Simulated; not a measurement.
# Ge: 7 runs along one coordinate

System: Ge (1 atom in the cell).
Method: DFT, revPBE, plane waves (420 eV) with PAW, scalar-relativistic, no spin polarisation.

The 7 runs differ only in the geometry, by an even scaling of the cell at fixed fractional positions.

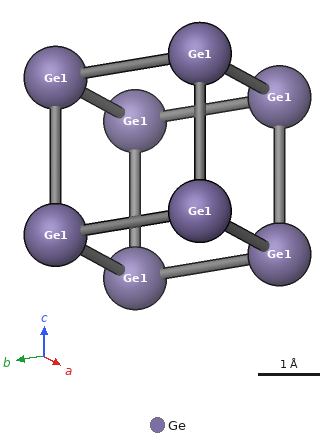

Figure 1. The structure of run 4 (ball-and-stick view of the cell of the calculation, seen at an oblique angle; atoms are numbered from 1 in the order of the input).

## Input of run 4
```yaml
crystal:
  lattice:
    - [2.7300395176, 0.0, 0.0]
    - [0.0, 2.7300395176, 0.0]
    - [0.0, 0.0, 2.7300395176]
  atoms:
    - { symbol: Ge, position: [0.0, 0.0, 0.0] }
hamiltonian:
  xc: revpbe
  pseudopotentials:
    kind: paw
    paw:
      Ge: "pseudopotentials/Ge.paw"
basis:
  ecutwfc: 420
  fft_grid_basis: typed
kpoints:
  mp_grid: { grid: [13, 13, 13], shift: [0, 0, 0] }
magnetization:
  spin_polarized: false
scf:
  occupations: { method: fermi_dirac, width: 0.1 }
  lower_state_search: "off"
output:
  stress: true
```

Run 3 differs from it as follows:
```diff
-    - [2.7300395176, 0.0, 0.0]
-    - [0.0, 2.7300395176, 0.0]
-    - [0.0, 0.0, 2.7300395176]
+    - [2.6931425687, 0.0, 0.0]
+    - [0.0, 2.6931425687, 0.0]
+    - [0.0, 0.0, 2.6931425687]
```

## Results, with one run withheld

| run | volume per atom (Å³) | free energy per atom, from the lowest run given (meV) | pressure (GPa) |
| --- | --- | --- | --- |
| 1 | 17.906 | 72.59 | 10.90 |
| 2 | 18.720 | 29.22 | 6.35 |
| 3 | 19.533 | ? | ? |
| 4 | 20.347 | 0.00 | −0.11 |
| 5 | 21.161 | 6.53 | −2.38 |
| 6 | 21.975 | 23.39 | −4.19 |
| 7 | 22.789 | 48.46 | −5.63 |

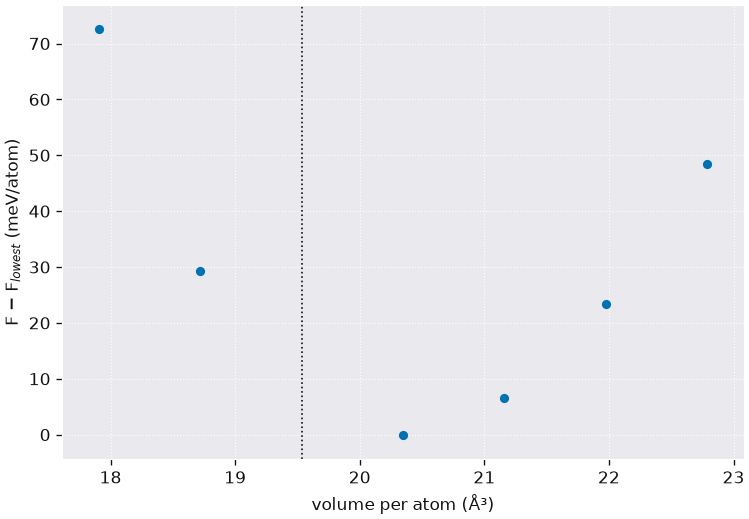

Figure 2. Free energy per atom of the runs given; the dotted line marks run 3.

Estimate the energy of run 3 from the others.

A cubic polynomial in V^(−2/3) (the Birch–Murnaghan form), fitted to the 6 runs given, misses them by under 0.01 meV per atom. With x = V^(−2/3) − 0.13412 Å⁻², it reads F = 0.011605 − 201.9 x + 5.0596e+05 x² + 1.3433e+06 x³ (meV per atom). At run 3 it gives 6.46 meV per atom, and the run itself gives 6.45. The slope of the fit gives a pressure −dF/dV of 2.76 GPa there, and the run prints 2.75 GPa. The fit has its minimum at 20.314 Å³ per atom, where V d²F/dV² gives 64.1 GPa: the bulk modulus at this level, since symmetry fixes the shape and the positions.

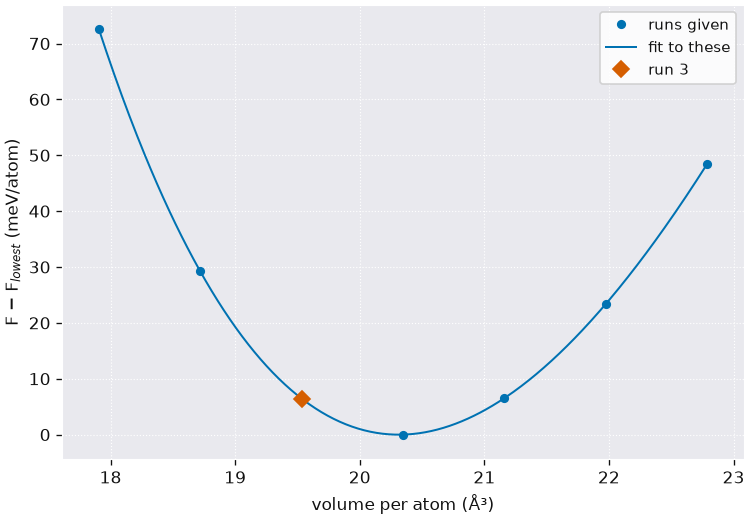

Figure 3. The fit and the withheld run.

## Output, shortened to warnings, some set-up lines, iterations and results (run 3)
```
Basis set: ecut = 420 eV, 389 PW (Γ)
Symmetry: 48 space group operations
k-points: 84 of 2197
Initial density: superposition of atomic densities (neutral atoms: chi_scale 0, normalization atom), corrected by the library's trained network
[...]
SCF iter   1: F=—  HF=-4298.808076 eV  |F-HF|=—  |Δ(HF+E_count)|=         —  Δρ=1.58e-3  dr2=2.57e-4  ethr=1.77e-3  ⟨swp⟩=5.0  Hψ=5296  notcnv=0
SCF iter   2: F=—  HF=-4298.807781 eV  |F-HF|=—  |Δ(HF+E_count)|=   2.95e-4  Δρ=7.38e-4  dr2=1.43e-4  ethr=1.84e-6  ⟨swp⟩=2.0  Hψ=2090  notcnv=0
SCF iter   3: F=—  HF=-4298.807791 eV  |F-HF|=—  |Δ(HF+E_count)|=   1.04e-5  Δρ=3.40e-4  dr2=2.26e-5  ethr=1.02e-6  ⟨swp⟩=2.3  Hψ=1477  notcnv=0
SCF iter   4: F=—  HF=-4298.807803 eV  |F-HF|=—  |Δ(HF+E_count)|=   1.16e-5  Δρ=3.56e-5  dr2=1.71e-7  ethr=1.61e-7  ⟨swp⟩=2.0  Hψ=1082  notcnv=0
SCF iter   5: F=-4298.807803 eV  HF=-4298.807803 eV  |F-HF|=2.91e-8  |Δ(HF+E_count)|=   3.29e-7  Δρ=1.00e-5  dr2=9.14e-9  ethr=1.22e-9  ⟨swp⟩=2.0  Hψ=1507  notcnv=0
SCF iter   6: F=-4298.807803 eV  HF=-4298.807803 eV  |F-HF|=7.17e-10  |Δ(HF+E_count)|=   1.20e-8  Δρ=1.52e-6  dr2=2.12e-10  ethr=6.53e-11  ⟨swp⟩=1.1  Hψ=2770  notcnv=0
SCF 1 converged in 6 iterations: F = -4298.807803 eV  dr2 = 2.12e-10
SCF converged after 6 iterations
Free energy (F): -4298.807803 eV
Harris-Foulkes:  -4298.807803 eV  (|F-HF|=7.17e-10)
Internal energy: -4298.793447 eV  (E = F + TS)
E sigma→0 (E₀):  -4298.800625 eV
Entropy (-TS):   -0.014356 eV (-14.356 meV/atom)
Fermi energy:    10.432101 eV
--- Per-component energies (eV) ---
  E_band       = -120.876399
  E_kinetic    = 110.537926
  E_local      = -2207.714964  (includes V_loc(G=0)·N_el)
  E_nonlocal   = 416.226739
  E_hartree    = 966.234283
  E_xc         = -75.549504
  E_vxc        = -64.381347  (∫ρ·V_xc dr)
  E_paw        = -2021.697445  (= ΣΔE_a)
  E_vpaw       = -308.014476  (= ΣTr[D̂ρ^β])
  E_aug_tail   = 0.000278  (compensation charges beyond the density's cutoff)
  E_ewald      = -1486.700212
  E_core_change = -0.130548  (= ΣΔE_core)
  E_smearing   = -0.014356  (= −TS)
  E_closure    = 0.000000  (closes the sum)
  Σ components = -4298.807803   (vs F -4298.807803, Δ=0.00e0)
--- Stress (GPa, compression-positive) ---
        2.753769       0.000000       0.000000
       -0.000000       2.753769      -0.000000
        0.000000       0.000000       2.753769
  P = ⅓ Tr σ = 2.7538 GPa (27.538 kbar)
```

Cost: 7 timed runs behind this (revPBE equation of state) took 0.72 to 0.8 s of wall time each (median 0.78 s), on 2 threads (processor not recorded). The program was a development build.
